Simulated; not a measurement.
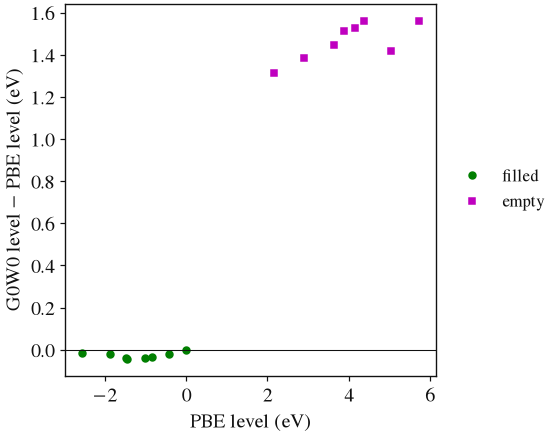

Change of each level from PBE to G0W0 against its PBE energy, both sets counted from their own valence top.

System: rocksalt TlBr, space group Fm-3m (No. 225), 2 atoms in the primitive cell, relaxed with r2SCAN; cubic a = 6.681 Å. Starting point: PBE, built-in PAW set, no spin polarisation, no spin-orbit coupling, 4×4×4 k mesh, 420 eV cutoff, fixed occupations. Many-body step: G0W0 with empty bands 515, screening cutoff 210 eV and frequency treatment contour deformation.

By how much does the gap open?

Answer. Over the k points that were corrected, the smallest gap goes from 2.17 eV in PBE (direct at L) to 3.48 eV in G0W0 (direct at L), a change of +1.31 eV (+61 %).

Is the correction a rigid shift of the empty levels?

Answer. Counted from the valence top, the lowest empty level moves by +1.31 eV at L, +1.39 eV at (0.00, 0.25, −0.25) and +1.51 eV at W; over the 4 points that were corrected the shifts run from +1.31 to +1.51 eV: a spread of 0.20 eV on a mean of 1.42 eV, so one scissor shift describes this level only roughly.

Is the valence band stretched or squeezed?

Answer. Down to 2.6 eV under the top, the filled levels keep their spacing within a few percent.

```csv
k point,PBE direct gap (eV),G0W0 direct gap (eV)
L,2.17,3.48
"(0.00, 0.25, −0.25)",3.34,4.74
W,4.73,6.28
```

Spin-orbit coupling is left out, which matters for Tl and Br. The k mesh is thin for GW. The usual form of TlBr is CsCl-type. Bands, cutoffs and mesh are finite, so these values aren't at the basis limit.

Cost: the run behind this (2 atoms in its input) took 6.7 min (wall time) on 2 threads (processor not recorded). Command: `dft run input.yaml --threads 2 --pin off --max-ram 3686MiB --backend cpu --events-out ev --progress --plain --runs-dir out`. The program was a development build.
